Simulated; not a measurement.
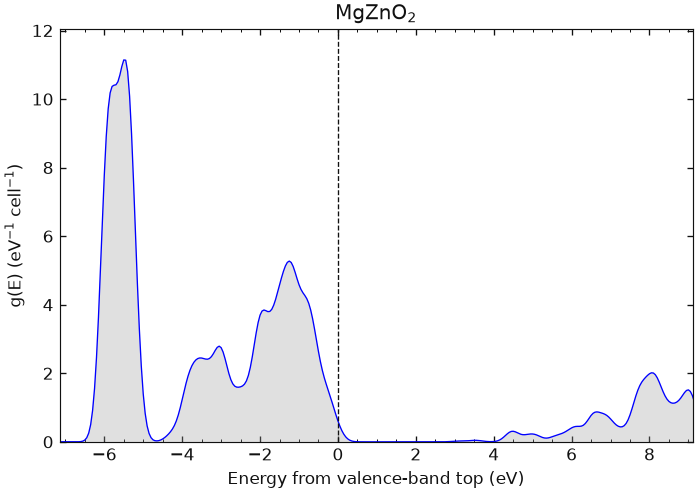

Density of states. Energies are counted from the top of the valence band. The curve is built from the levels of the k mesh with Gaussians 0.4 eV wide, which also blur the band edges.

System: MgZnO₂, space group R3m, 4 atoms in the cell, hydrostatic strain +3.0%.

```yaml
crystal:
  lattice:
    - [1.66265, 0.95993, 5.39505]
    - [-1.66265, 0.95993, 5.39505]
    - [0.00000, -1.91987, 5.39505]
  atoms:
    - { symbol: Mg, position: [0.00129, 0.00129, 0.00129] }
    - { symbol: Zn, position: [0.49909, 0.49909, 0.49909] }
    - { symbol: O, position: [0.37423, 0.37423, 0.37423] }
    - { symbol: O, position: [0.87539, 0.87539, 0.87539] }
```

DFT, HSE06, plane waves, PAW, no spin polarisation, 6×6×6 k mesh, 420 eV cutoff.

> Metal or insulator, going by the density of states?

There is a gap; over the k points computed it is 3.11 eV (direct among those points).

> Where is the tallest peak of the filled states in the window?

Within the window shown, the tallest peak of the filled states lies 5.5 eV under the valence-band top, at about 11 states per eV and cell.

> How wide is the upper valence band?

The upper group of valence states starts about 6.0 eV under the valence-band top, with a gap beneath it; it holds about 22 electrons a cell.

The cell is at −9 GPa in this functional.

The HSE06 single point behind this (4 atoms in its input) took 65 s on 4 threads (processor not recorded). Command: `dft run input.yaml --threads 4 --pin off --max-ram 3686MiB --backend cpu --events-out ev --progress --plain --runs-dir out`. The program was a development build.
